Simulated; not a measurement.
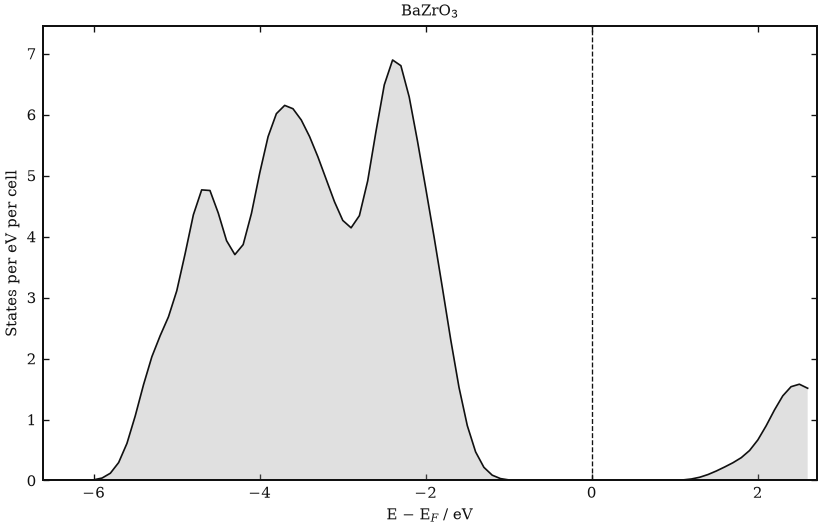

Density of states. Energies are counted from the Fermi level. The DOS curve is built from the levels of the k mesh with Gaussians 0.55 eV wide, which also blur the band edges; ripples of that width can come from the mesh.

System: cubic perovskite-type BaZrO$_{3}$, space group Pm-3m, 5 atoms in the cell, relaxed with r2SCAN.

Space group Pm-3m (No. 221). a = 4.205 Å, b = 4.205 Å, c = 4.205 Å, α = 90.00°, β = 90.00°, γ = 90.00°
```csv
atom,site,symmetry,x,y,z
Ba,1b,m-3m,0.5000,0.5000,0.5000
Zr,1a,m-3m,0.0000,0.0000,0.0000
O,3d,4/mm.m,0.0000,0.5000,0.0000
```

PBE, built-in PAW set, no spin polarisation, no spin-orbit coupling, 6×6×6 k mesh, 420 eV cutoff.

Question: Metal or insulator, going by the density of states?

Answer: There is a gap; over the k points computed it is 3.22 eV (indirect; the smallest direct gap on the k mesh is 3.42 eV).

LDA, GGA and most meta-GGA functionals understate gaps. The cell was built by a generator and needn't be a form met in nature.

The PBE band structure behind this (5 atoms in its input) took 4.7 s of wall time on 2 threads of AMD EPYC 7R13 (Zen 3), with a peak memory of 0.51 GiB. The host was shared with other jobs. The program was a development build.
